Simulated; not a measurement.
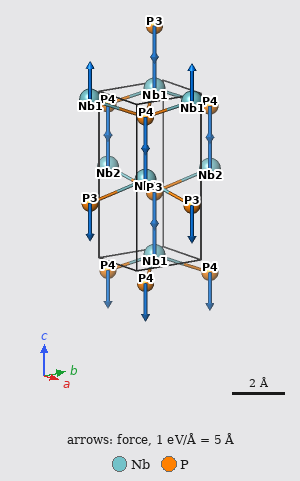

Starting geometry of crystalline NbP (a generated structure, set up in P6_3mc) with the computed forces as blue arrows. The picture is a ball-and-stick view of the cell of the calculation, seen slightly off an axis.

Computed with DFT, PBE, PAW with the program's default frozen-core files, scalar-relativistic; changed: scf.eigensolver.kind = "davidson".

Input file:
```yaml
crystal:
  lattice:
    - [3.9951397895, 0.0, 0.0]
    - [-1.9975698948, 3.4598925494, 0.0]
    - [0.0, 0.0, 6.5120778569]
  atoms:
    - { symbol: Nb, position: [0.3333333333, 0.6666666667, 0.0] }
    - { symbol: Nb, position: [0.6666666667, 0.3333333333, 0.5] }
    - { symbol: P, position: [0.3333333333, 0.6666666667, 0.376] }
    - { symbol: P, position: [0.6666666667, 0.3333333333, 0.876] }
kpoints:
  mp_grid: { grid: [12, 12, 7] }
scf:
  occupations: { method: fermi_dirac, width: 0.03 }
  eigensolver: { kind: davidson }
hamiltonian:
  xc: pbe
  pseudopotentials: { kind: paw }
output:
  forces: true
  stress: true
relax:
  f_tol: 0.005
  max_steps: 80
  cell: {}
```

Run as
```bash
dft run input.yaml --threads 1 --pin off --max-ram 3072MiB --backend cpu --events-out ev --progress --plain --runs-dir out
```

Is this structure relaxed? If not, where do the atoms go?

Answer. It isn't relaxed: the largest force vector, on Nb atoms, is 0.30 eV/Å. The atoms end up moving mostly along the starting forces (cosine between the two patterns 1.00). The largest moves relative to the cell, 0.23 Å, are those of Nb1, Nb2, P3 and P4. P3 goes along −c. Largest moves by element: P 0.23 Å, Nb 0.23 Å. The volume changes by −12.5 %, with a = b 3.995 → 3.442 Å (−13.8 %), c 6.512 → 7.675 Å (+17.9 %). Among the contacts that change: Nb1–P3 2.449 → 2.418 Å. Bond angles that change, for instance: Nb2–P3–Nb2 109.6° → 89.6°, P4–Nb1–P4 109.6° → 89.6°, Nb1–P3–Nb2 109.3° → 125.5°. The space group stays P6_3mc (No. 186). Over 10 accepted moves (12 points after the start) the energy falls by 0.647 eV per cell of the calculation. Largest force component: 0.3 eV/Å at the start, 0.00072 eV/Å at the end. The pressure goes from −3.18 to 0.00 GPa. At 2 points the geometry stayed and the basis and grid were re-selected for the new cell (energy shift of 9.7 meV per cell of the calculation at most each time).

The run behind this (4 atoms in its input) took 84 s on one thread (processor not recorded). The program was a development build.
